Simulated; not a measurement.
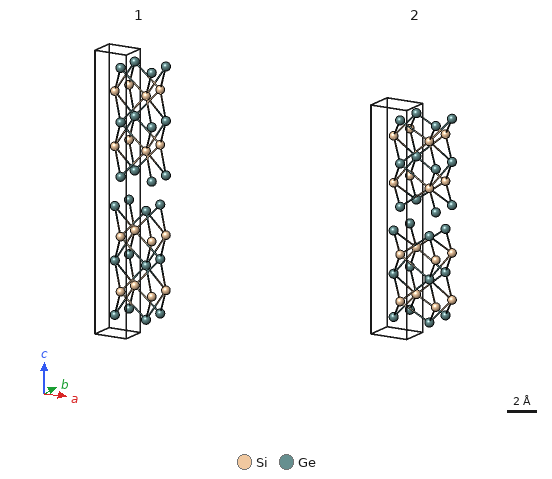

Two geometries of crystalline Si₂Ge₃ (a generated structure, set up in P6_3/mmc), drawn at one scale. One is the start of a relaxation, the other its converged end. The picture is a ball-and-stick view of the cell of the calculation, repeated 2 × 2 × 1 with one cell outlined, seen slightly off an axis.

These are results of DFT PBE, scalar-relativistic, plane waves, PAW, not measurements. (plane-wave cutoff 420 eV; k-point mesh 12 × 12 × 2; occupations gaussian; smearing width 0.1 eV; no spin polarisation; cell and atoms relaxed; force threshold 0.01 eV/Å; at most 80 steps)

Question: Which of the two is the end point?

Answer: Structure 2 is the relaxed one. The largest moves relative to the cell, 0.088 Å, are those of Si atoms. By element the largest moves are Si 0.088 Å, Ge 0.050 Å. The volume changes by +5.3 %, with a = b 3.247 → 3.708 Å (+14.2 %), c 20.022 → 16.158 Å (−19.3 %). Near-neighbour distances that change, for instance: Ge–Si 2.666 → 2.553 Å, Ge–Si 2.702 → 2.708 Å. Bond angles that change, for instance: Ge–Si–Ge 91.4° → 70.8°, Ge–Si–Ge 75.0° → 93.1°, Si–Ge–Si 75.0° → 93.1°. The space group stays P6_3/mmc (No. 194). Over 13 accepted moves (16 points after the start) the energy falls by 1.102 eV per cell of the calculation. The largest force component goes from 0.18 to 0.00069 eV/Å. Pressure: 0.10 GPa at the start and 0.00 GPa at the end. The line search rejected the trial step at point 6 of the run, counted from 0. The SCF was repeated twice at an unchanged geometry on a basis and grid sized afresh for the cell, which shifted the energy by 53.2 meV per cell of the calculation at most. Cost: 8.4 min on 1 thread of Intel(R) Xeon(R) Processor @ 2.70GHz, on a shared host, peak memory 0.67 GiB.
